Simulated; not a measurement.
System: SbPbBrO₂.

```
Pb Sb O Br
1.0
     5.67298    0.00000    0.00000
     0.00000   12.39794    0.00000
     0.00000    0.00000    5.51604
Pb Sb O Br
4 4 8 4
Direct
  0.00000 0.38120 0.25000
  0.50000 0.88120 0.25000
  0.00000 0.61880 0.75000
  0.50000 0.11880 0.75000
  0.00000 0.07950 0.25000
  0.50000 0.57950 0.25000
  0.00000 0.92050 0.75000
  0.50000 0.42050 0.75000
  0.21830 0.00000 0.00000
  0.71830 0.50000 0.00000
  0.28170 0.50000 0.50000
  0.78170 0.00000 0.50000
  0.28170 0.50000 0.00000
  0.78170 0.00000 0.00000
  0.21830 0.00000 0.50000
  0.71830 0.50000 0.50000
  0.00000 0.74580 0.25000
  0.50000 0.24580 0.25000
  0.00000 0.25420 0.75000
  0.50000 0.75420 0.75000
```

Space group Cmcm; built by placing these elements on a known structure type; not relaxed (largest force 0.9 eV/Å); computed pressure about 4 GPa in this cell.

The calculation used DFT, PAW plane waves, PBE.

Question: What will maps of the electron localisation function show?

Answer: Pb–Br (3.30 Å): the ELF is about 0.15 at the midpoint.

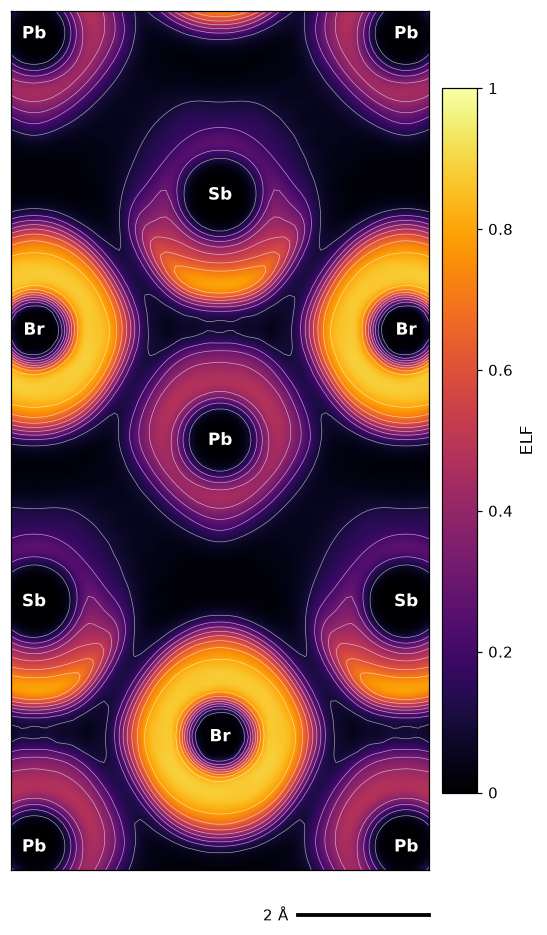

Computed electron localisation function on the (001) plane of the conventional cell. 

In a PAW calculation such maps are meaningful between the atoms, not at the nuclei.

Cost: the run behind this (10 atoms in its input) needed 92 s on one thread (processor not recorded). The program was a development build.
